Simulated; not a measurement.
**Two runs on GaAs**

System: GaAs (P6₃mc, 4 atoms in the cell).
Method of run 1: DFT, PBEsol, plane waves, PAW, no spin polarisation.

The structure was built on a prototype by a generator. The geometry comes from this level: PBE. Text and figures count atoms from 1; the logs count them from 0 in places.

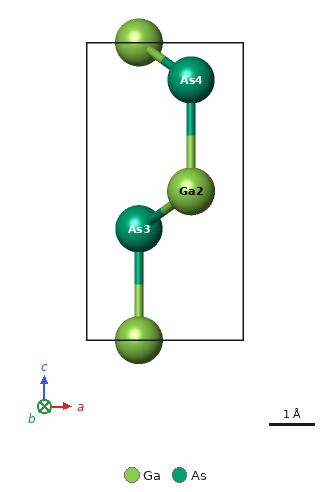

Figure 1. The starting structure (ball-and-stick view of the cell of the calculation, along the b axis; atoms are numbered from 1 in the order of the input). An atom can appear more than once, as a periodic image. Near neighbours in the periodic cell (some may lie outside the picture): Ga has 4 As at 2.48 to 2.50 Å; As has 4 Ga at 2.48 to 2.50 Å.

### The input, run 1
```yaml
crystal:
  lattice:
    - [4.0492980568, 0.0, 0.0]
    - [-2.0246490284, 3.5067949847, 0.0]
    - [0.0, 0.0, 6.6724558231]
  atoms:
    - { symbol: Ga, position: [0.3333333333, 0.6666666667, 0.0004540044] }
    - { symbol: Ga, position: [0.6666666667, 0.3333333333, 0.5004540044] }
    - { symbol: As, position: [0.3333333333, 0.6666666667, 0.3745459956] }
    - { symbol: As, position: [0.6666666667, 0.3333333333, 0.8745459956] }
kpoints:
  mp_grid: { grid: [6, 6, 4] }
hamiltonian:
  xc: pbesol
scf:
  occupations: { method: fermi_dirac, width: 0.02 }
relax:
  f_tol: 0.005
  cell: {}
output:
  write_density: true
  write_potential: true
  elf: true
  volumetric_format: npy
```

Command:
```bash
dft run input.yaml --threads 2 --pin off --max-ram 2211MiB --backend cpu --events-out ev --progress --plain --runs-dir out
```

Hardware: 2 threads of Arm Neoverse V1, 24 GiB of memory available, shared host.

### Output, shortened to warnings, some set-up lines, iterations and results (run 1)
```
Basis set: ecut = 420 eV, 1811 PW (Γ), exchange–correlation on 60×60×90 points (8 copies of the dense FFT grid, shifted against one another)
Symmetry: 12 space group operations
k-points: 21 of 144 (time reversal used)
Initial density: superposition of atomic densities (neutral atoms: chi_scale 0, normalization atom), corrected by the library's trained network
[...]
SCF iter   1: F=—  HF=-17113.617118 eV  |F-HF|=—  |Δ(HF+E_count)|=         —  Δρ=2.81e-3  dr2=1.22e-2  ethr=1.77e-3  ⟨swp⟩=6.2  Hψ=2608  notcnv=0
SCF iter   2: F=—  HF=-17113.611815 eV  |F-HF|=—  |Δ(HF+E_count)|=   5.30e-3  Δρ=1.42e-3  dr2=2.90e-3  ethr=2.18e-5  ⟨swp⟩=2.6  Hψ=1384  notcnv=0  defer=30
SCF iter   3: F=—  HF=-17113.611447 eV  |F-HF|=—  |Δ(HF+E_count)|=   3.68e-4  Δρ=4.82e-4  dr2=3.15e-4  ethr=5.18e-6  ⟨swp⟩=2.0  Hψ=1154  notcnv=0  defer=30
SCF iter   4: F=—  HF=-17113.611470 eV  |F-HF|=—  |Δ(HF+E_count)|=   2.24e-5  Δρ=2.31e-4  dr2=7.79e-5  ethr=5.63e-7  ⟨swp⟩=2.0  Hψ=1062  notcnv=0  defer=30
SCF iter   5: F=—  HF=-17113.611455 eV  |F-HF|=—  |Δ(HF+E_count)|=   1.51e-5  Δρ=1.02e-4  dr2=1.13e-5  ethr=1.39e-7  ⟨swp⟩=2.0  Hψ=1062  notcnv=0  defer=30
[... 33 lines ...]
SCF iter   4: F=—  HF=-17113.650085 eV  |F-HF|=—  |Δ(HF+E_count)|=   5.15e-8  Δρ=1.93e-6  dr2=2.39e-9  ethr=5.03e-11  ⟨swp⟩=2.0  Hψ=1092  notcnv=0
SCF iter   5: F=—  HF=-17113.650085 eV  |F-HF|=—  |Δ(HF+E_count)|=  5.38e-10  Δρ=8.14e-7  dr2=2.32e-10  ethr=4.26e-12  ⟨swp⟩=2.0  Hψ=1302  notcnv=0
SCF iter   6: F=-17113.650085 eV  HF=-17113.650085 eV  |F-HF|=3.64e-12  |Δ(HF+E_count)|=  9.46e-10  Δρ=1.53e-7  dr2=7.00e-12  ethr=1.00e-12  ⟨swp⟩=6.0  Hψ=3456  notcnv=0
SCF 6 converged in 6 iterations: F = -17113.650085 eV  dr2 = 7.00e-12
relax step   6: F+E_penalty+E_count = -17113.65008527 eV  Δ(F+E_penalty+E_count) = +7.589e-4 eV  max|allowed force component| = 1.194e-4 eV/Å  Δτ_max = 0.0000 Å  P = +0.002 …
basis re-selected at this cell: Δ(F+E_penalty+E_count) = +7.589e-4 eV, ΔP = -0.001 GPa vs the last step (what re-selecting the basis moved, of the pressure what is left beyond the Pulay correction that the steps carried, after the strain that the cell walked since its last selection, with what the …
SCF converged after 6 iterations
Free energy (F): -17113.650085 eV
Harris-Foulkes:  -17113.650085 eV  (|F-HF|=3.64e-12)
Internal energy: -17113.650085 eV  (E = F + TS)
E sigma→0 (E₀):  -17113.650085 eV
Entropy (-TS):   -0.000000 eV (-0.000 meV/atom)
Fermi energy:    8.346109 eV
--- Per-component energies (eV) ---
  E_band       = -633.620970
  E_kinetic    = 438.843385
  E_local      = -7859.008292  (includes V_loc(G=0)·N_el)
  E_nonlocal   = -484.348667
  E_hartree    = 3953.710289
  E_xc         = -294.387446
  E_vxc        = -274.756399  (∫ρ·V_xc dr)
  E_paw        = -7485.843403  (= ΣΔE_a)
  E_vpaw       = -361.771351  (= ΣTr[D̂ρ^β])
  E_aug_tail   = -0.000242  (compensation charges beyond the density's cutoff)
  E_ewald      = -5386.274521
  E_core_change = 3.658813  (= ΣΔE_core)
  E_smearing   = -0.000000  (= −TS)
  E_closure    = 0.000000  (closes the sum)
  Σ components = -17113.650085   (vs F -17113.650085, Δ=0.00e0)
--- Forces (eV/Å), atoms counted from 1 ---
  atom   1  Ga     0.00000000    -0.00000000     0.00011929
  atom   2  Ga    -0.00000000     0.00000000     0.00011929
  atom   3  As     0.00000000    -0.00000000    -0.00011955
  atom   4  As     0.00000000     0.00000000    -0.00011955
  max |Σ_I F_I| component: 5.12e-7 eV/Å
--- Stress (GPa, compression-positive) ---
        0.001273       0.000000       0.000000
        0.000000       0.001273      -0.000000
        0.000000      -0.000000       0.004131
  P = ⅓ Tr σ = 0.0022 GPa (0.022 kbar)
--- Relaxed structure (5 steps of the walk, 5 accepted, 1 SCFs on fresh bases) ---
  F+E_penalty+E_count = -17113.65008527 eV   max|allowed force component| = 1.194e-4 eV/Å   (the final SCF, on the basis selected at the relaxed cell)
  cell:  # Å, volume = 90.5510 Å³
    - [3.990192719892717, 1.824695263246983e-33, 1.1404345395293643e-34]
[...]
```

For run 2 the input was changed thus:
```diff
-  xc: pbesol
+  xc: r2scan
-output:
-  write_density: true
-  write_potential: true
-  elf: true
-  volumetric_format: npy
```

What does this change do to the results?

The total energies belong to different methods, so their difference says nothing on which is more stable or more accurate. The volume per atom goes from 22.64 to 22.75 Å³. The functional changes from PBEsol to r2SCAN. The SCF takes 27 iterations over all geometry steps against 31. The default cutoff goes from 420 to 500 eV with the change. On the same kind of shared host run 2 took about 1.7 times as long.

### Output, shortened to warnings, some set-up lines, iterations and results (run 2)
```
Basis set: ecut = 500 eV, 2419 PW (Γ), exchange–correlation on 120×120×200 points (64 copies of the dense FFT grid, shifted against one another)
Symmetry: 12 space group operations
k-points: 21 of 144 (time reversal used)
Initial density: superposition of atomic densities (neutral atoms: chi_scale 0, normalization atom), corrected by the library's trained network
[...]
SCF iter   1: F=—  HF=-17311.400887 eV  |F-HF|=—  |Δ(HF+E_count)|=         —  Δρ=8.05e-3  dr2=2.24e-2  dr2_τ=7.57e-3  ethr=1.77e-3  ⟨swp⟩=6.1  Hψ=2654  notcnv=0
SCF iter   2: F=—  HF=-17311.415841 eV  |F-HF|=—  |Δ(HF+E_count)|=   1.50e-2  Δρ=2.17e-3  dr2=2.61e-3  dr2_τ=7.64e-5  ethr=4.00e-5  ⟨swp⟩=3.0  Hψ=1646  notcnv=0  defer=31
SCF iter   3: F=—  HF=-17311.415701 eV  |F-HF|=—  |Δ(HF+E_count)|=   1.40e-4  Δρ=1.82e-3  dr2=1.35e-3  dr2_τ=8.34e-6  ethr=4.66e-6  ⟨swp⟩=2.0  Hψ=1149  notcnv=0  defer=10
SCF iter   4: F=—  HF=-17311.415986 eV  |F-HF|=—  |Δ(HF+E_count)|=   2.85e-4  Δρ=3.54e-4  dr2=8.50e-5  dr2_τ=1.36e-6  ethr=2.42e-6  ⟨swp⟩=2.7  Hψ=1295  notcnv=0  defer=10
SCF iter   5: F=—  HF=-17311.415959 eV  |F-HF|=—  |Δ(HF+E_count)|=   2.63e-5  Δρ=9.57e-5  dr2=6.28e-6  dr2_τ=1.75e-7  ethr=1.52e-7  ⟨swp⟩=2.0  Hψ=1271  notcnv=0  defer=10
[... 25 lines ...]
SCF iter   4: F=—  HF=-17311.448486 eV  |F-HF|=—  |Δ(HF+E_count)|=   3.50e-8  Δρ=2.05e-6  dr2=2.41e-9  dr2_τ=1.87e-11  ethr=2.46e-11  ⟨swp⟩=2.0  Hψ=1092  notcnv=0
SCF iter   5: F=—  HF=-17311.448486 eV  |F-HF|=—  |Δ(HF+E_count)|=  8.19e-10  Δρ=5.20e-7  dr2=1.64e-10  dr2_τ=4.69e-12  ethr=4.30e-12  ⟨swp⟩=2.9  Hψ=1546  notcnv=0
SCF iter   6: F=-17311.448486 eV  HF=-17311.448486 eV  |F-HF|=3.64e-12  |Δ(HF+E_count)|=  3.82e-10  Δρ=2.34e-7  dr2=3.30e-11  dr2_τ=5.28e-13  ethr=1.00e-12  ⟨swp⟩=4.4  …
SCF 4 converged in 6 iterations: F = -17311.448486 eV  dr2 = 3.30e-11
relax step   4: F+E_penalty+E_count = -17311.44848556 eV  Δ(F+E_penalty+E_count) = +8.001e-4 eV  max|allowed force component| = 4.010e-3 eV/Å  Δτ_max = 0.0000 Å  P = +0.004 …
basis re-selected at this cell: Δ(F+E_penalty+E_count) = +8.001e-4 eV, ΔP = -0.008 GPa vs the last step (what re-selecting the basis moved, of the pressure what is left beyond the Pulay correction that the steps carried, after the strain that the cell walked since its last selection, with what the …
SCF converged after 6 iterations
Free energy (F): -17311.448486 eV
Harris-Foulkes:  -17311.448486 eV  (|F-HF|=3.64e-12)
Internal energy: -17311.448486 eV  (E = F + TS)
E sigma→0 (E₀):  -17311.448486 eV
Fermi energy:    8.438189 eV
--- Per-component energies (eV) ---
  E_band       = -666.454343
  E_kinetic    = 436.954933
  E_local      = -7873.272547  (includes V_loc(G=0)·N_el)
  E_nonlocal   = -485.590070
  E_hartree    = 3969.923696
  E_xc         = -273.039972
  E_vxc        = -287.562183  (∫ρ·V_xc dr)
  E_paw        = -7704.334774  (= ΣΔE_a)
  E_vpaw       = -411.833797  (= ΣTr[D̂ρ^β])
  E_aug_tail   = -0.000083  (compensation charges beyond the density's cutoff)
  E_vtau       = 15.002331  (kinetic-family band-sum trace: ∫τ·v_τ [+ j·A + Jᵃ·Aᵃ] dr)
  E_ewald      = -5377.868713
  E_core_change = -4.220955  (= ΣΔE_core)
  E_smearing   = -0.000000  (= −TS)
  E_closure    = 0.000000  (closes the sum)
  Σ components = -17311.448486   (vs F -17311.448486, Δ=0.00e0)
--- Forces (eV/Å), atoms counted from 1 ---
  atom   1  Ga    -0.00000000     0.00000000    -0.00401013
  atom   2  Ga     0.00000000    -0.00000000    -0.00401013
  atom   3  As    -0.00000000     0.00000000     0.00400967
  atom   4  As     0.00000000    -0.00000000     0.00400967
  max |Σ_I F_I| component: 9.19e-7 eV/Å
--- Stress (GPa, compression-positive) ---
        0.023367      -0.000000      -0.000000
        0.000000       0.023367      -0.000000
       -0.000000      -0.000000      -0.034769
  P = ⅓ Tr σ = 0.0040 GPa (0.040 kbar)
--- Relaxed structure (3 steps of the walk, 3 accepted, 1 SCFs on fresh bases) ---
  F+E_penalty+E_count = -17311.44848556 eV   max|allowed force component| = 4.010e-3 eV/Å   (the final SCF, on the basis selected at the relaxed cell)
  cell:  # Å, volume = 90.9828 Å³
    - [3.994392422616067, 0.0, -3.421303618588093e-34]
    - [-1.9971962113080335, 3.4592453106695813, 3.6859423744653226e-34]
    - [-5.637643100648617e-34, 3.7584287337657447e-34, 6.584566377611555]
  atoms:
[...]
```

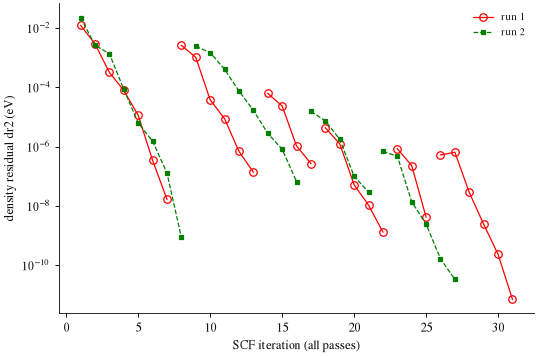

Figure 2. Convergence of the two runs: density residual dr2 against the SCF iteration. A break in a curve parts two SCF passes. Run 1 takes 31 iterations in all, and run 2 takes 27.

### The two runs side by side

```csv
quantity,run 1,run 2
outcome,converged,converged
free energy per atom (eV),−4278.4125,−4327.8621
gap on the mesh (eV),0.44,–
pressure (GPa),0.00,0.00
volume per atom (Å³),22.64,22.75
largest force (eV/Å),0.000,0.004
SCF iterations,31,27
irreducible k-points,21,21
wall time (shared host),16 s,28 s
```
